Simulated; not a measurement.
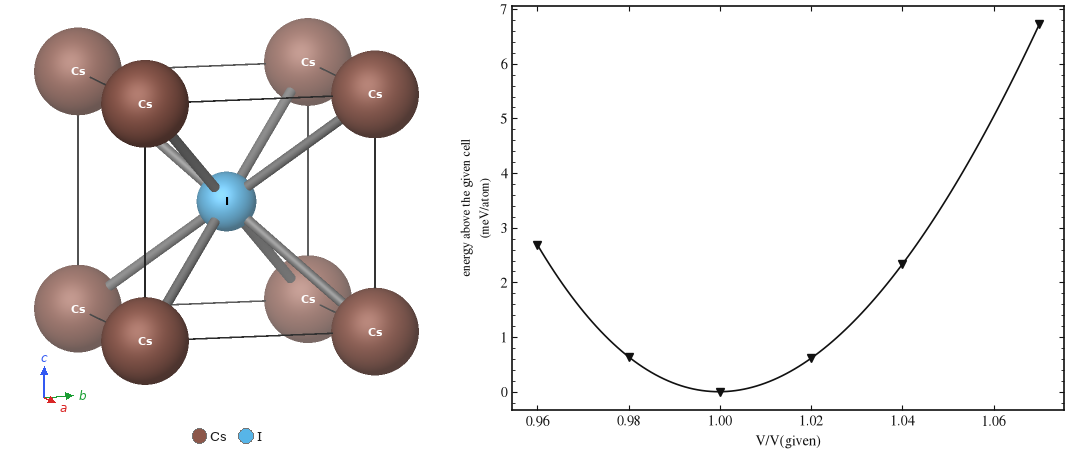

Plotted: energy above the given cell against V/V(given) for CsI, space group Pm-3m (No. 221) (cell built by us, not taken from a database). The conventional cell is drawn beside the plot.

Starting cell:
```xyz
2
Lattice="4.6676 0.0000 0.0000 0.0000 4.6676 0.0000 0.0000 0.0000 4.6676" Properties=species:S:1:pos:R:3 pbc="T T T"
Cs    0.0000    0.0000    0.0000
I     2.3338    2.3338    2.3338
```

How it was computed, with an electronic-structure code: plane-wave density functional theory, PAW datasets, Gaussian smearing 0.05 eV: equation of state, the given cell scaled in volume with shape and atoms relaxed at each volume (as far as symmetry leaves them free); third-order Birch-Murnaghan fit. Level: PBE, spin-orbit.

PAW set soft_2; wave cutoff 420 eV; k mesh 6×6×6; symmetry use detected.

V(given) is 50.84 Å³/atom.

From this curve and the settings, what does the calculation give for the pressure and gap on the k mesh at the same points?

The pressure falls from 0.443 GPa at V/V(given) 0.96 to −0.563 GPa at 1.07, and changes sign near 1.00. The gap on the k mesh stays open and runs from 3.571 eV at V/V(given) 0.96 to 3.279 eV at 1.07.

```json
{"V/V(given)": "0.96", "pressure (GPa)": "0.443", "gap on the k mesh (eV)": "3.571"}
{"V/V(given)": "0.98", "pressure (GPa)": "0.207", "gap on the k mesh (eV)": "3.512"}
{"V/V(given)": "1.00", "pressure (GPa)": "-0.002", "gap on the k mesh (eV)": "3.456"}
{"V/V(given)": "1.02", "pressure (GPa)": "-0.187", "gap on the k mesh (eV)": "3.402"}
{"V/V(given)": "1.04", "pressure (GPa)": "-0.351", "gap on the k mesh (eV)": "3.351"}
{"V/V(given)": "1.07", "pressure (GPa)": "-0.563", "gap on the k mesh (eV)": "3.279"}
```

Cost: 6 of the runs behind this (inputs of 2 atoms) took 3.8 to 24 s of wall time each (median 4 s), on 4 threads of Arm Neoverse V2. Launch command: `dft run input.yaml --threads 4 --pin off --max-ram 7168MiB --backend cpu --events-out ev --progress --plain --runs-dir out`. The hosts were shared with other jobs. The program was a development build.
